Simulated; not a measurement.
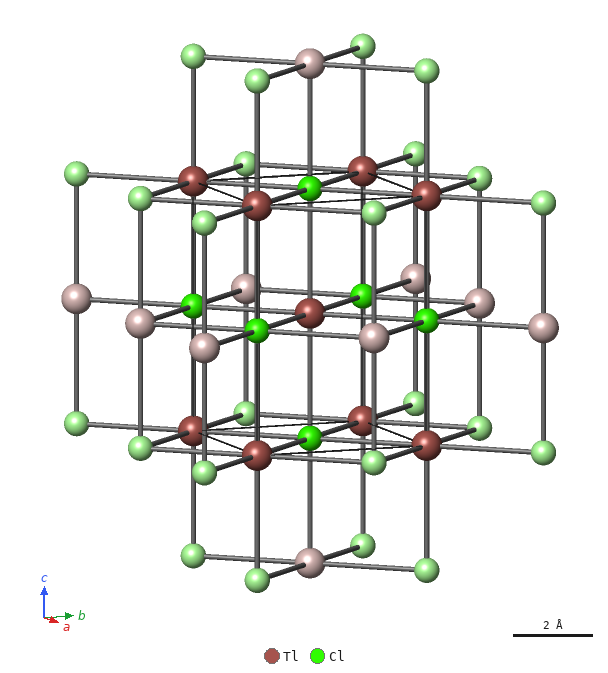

The crystal in a ball-and-stick representation, seen slightly off an axis. The wireframe shows the conventional unit cell. The bonded neighbours beyond the faces are included, in fainter colours.

TlCl, space group Immm (No. 71), a = 4.461 Å, b = 4.636 Å, c = 6.433 Å, α = 90.00°, β = 90.00°, γ = 90.00°. The structure comes from a structure type filled with these elements by a generator (whether the compound takes this form wasn't checked). The cell was then strained or its atoms displaced on purpose. It was the input of a calculation with the program.

This one geometry was computed with an electronic-structure code (DFT, plane waves, PAW) at three levels of theory: PBE, r2SCAN and HSE06. It was relaxed with r2SCAN and then strained.

> How does the band gap change with the level of theory?

PBE: a gap of 2.34 eV, indirect; r2SCAN: a gap of 2.63 eV, indirect; HSE06: a gap of 3.08 eV, indirect.

> Collect the results in a table.

| level | cutoff (eV) | k-mesh of the run's cell | gap (eV) | pressure (GPa) |
| --- | --- | --- | --- | --- |
| PBE | 420 | 8×8×8 | 2.34 | 0.9 |
| r2SCAN | 500 | 8×8×8 | 2.63 | 0.0 |
| HSE06 | 420 | 6×6×6 | 3.08 | 0.8 |

Gaps are taken on the k-mesh, the band path or extra points of each run.

Wall-clock times with 2 atoms in the input: PBE single point, 1.3 s; r2SCAN single point, 3.8 s; HSE06 single point, 40 s. They ran on 4 threads of Arm Neoverse V2. The times give a sense of scale, and aren't a controlled comparison. The hosts were shared with other jobs. The program was a development build.
